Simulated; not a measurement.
System: GaN (amorphous cell).

Input

```
crystal:
  lattice:
    - [5.448967, -0.079386, -0.109183]
    - [-0.065622, 5.974675, 0.16643]
    - [-0.087096, 0.163012, 5.873214]
  atoms:
    - { symbol: Ga, position: [0.0902032906, 0.9347203204, 0.8779491676] }
    - { symbol: Ga, position: [0.6008784832, 0.5599015807, 0.3781652809] }
    - { symbol: Ga, position: [0.8257622951, 0.9618407463, 0.3702899796] }
    - { symbol: Ga, position: [0.0231928905, 0.4307128876, 0.168638025] }
    - { symbol: Ga, position: [0.5919250632, 0.6481056993, 0.8963655362] }
    - { symbol: Ga, position: [0.6446643254, 0.1673537918, 0.823602717] }
    - { symbol: Ga, position: [0.0978125204, 0.4256035237, 0.6224919385] }
    - { symbol: "N", position: [0.9017569726, 0.1319968669, 0.0885172132] }
    - { symbol: "N", position: [0.4646012521, 0.4333875431, 0.6812081692] }
    - { symbol: "N", position: [0.2505727267, 0.889035141, 0.3327456427] }
    - { symbol: "N", position: [0.404352651, 0.9969748359, 0.403653447] }
    - { symbol: "N", position: [0.9590643645, 0.6179462636, 0.8795995177] }
    - { symbol: "N", position: [0.4336998296, 0.9208435844, 0.8740173815] }
    - { symbol: "N", position: [0.9293904645, 0.1261945986, 0.6342566029] }
basis:
  ecutwfc: 420
kpoints:
  mp_grid: { grid: [6, 6, 6] }
hamiltonian:
  xc: pbe
scf:
  occupations: { method: gaussian, width: 0.02 }
  n_extra_bands: 8
output:
  forces: true
  stress: true
  eigenvalues: true
  populations: true
  dos:
    method: { smearing: { sigma: 0.1, scheme: gaussian } }
    projected: true
    de: 0.02
  write_density: true
  write_potential: true
  elf: true
  volumetric_format: npy
```

Launched as:

```sh
dft run input.yaml --threads 2 --pin off --max-ram 5120MiB --backend cpu --events-out ev --progress --plain --runs-dir out
```

All numbers below come from DFT PBE, scalar-relativistic, plane waves, PAW.

> Predict the valence pseudo-density and electron localisation function between the atoms.

Ga–N (1.86 Å): ρ at the midpoint is about 0.88 e/Å³; the ELF peaks at about 0.80 in the valence shell of N, 0.7 Å from its nucleus, and is about 0.50 at the midpoint.
Ga–N (1.95 Å): the density is about 0.75 e/Å³ at the midpoint; the ELF peaks at about 0.85 in the valence shell of N, 0.7 Å from its nucleus, and is about 0.50 at the midpoint.

> Metal or insulator at this level of theory?

It is gapped, with a Kohn–Sham gap of 0.45 eV at the computed k-points (the band edges may lie off the mesh, which would make the gap smaller).

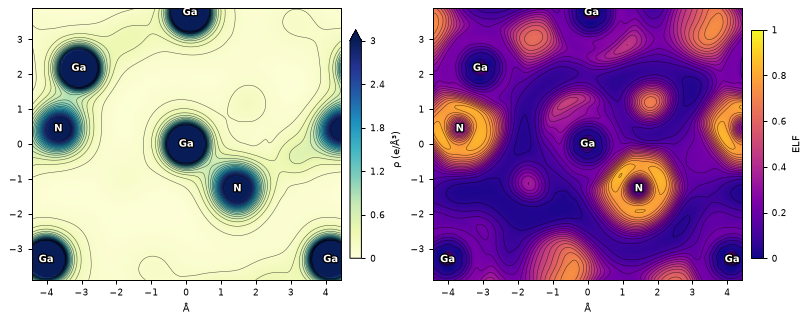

Computed valence pseudo-density and electron localisation function on the (111) plane of the calculation cell, in this order. Atoms just off the plane (Ga, 0.8 Å away) can leave unmarked features too.

Cost: the PBE single point behind this (14 atoms in its input) took 2.9 min of wall time on 2 threads of Intel Xeon at 2.7 GHz, with a peak memory of 1.2 GiB. The host was shared, so the time is rough. The program was a development build.
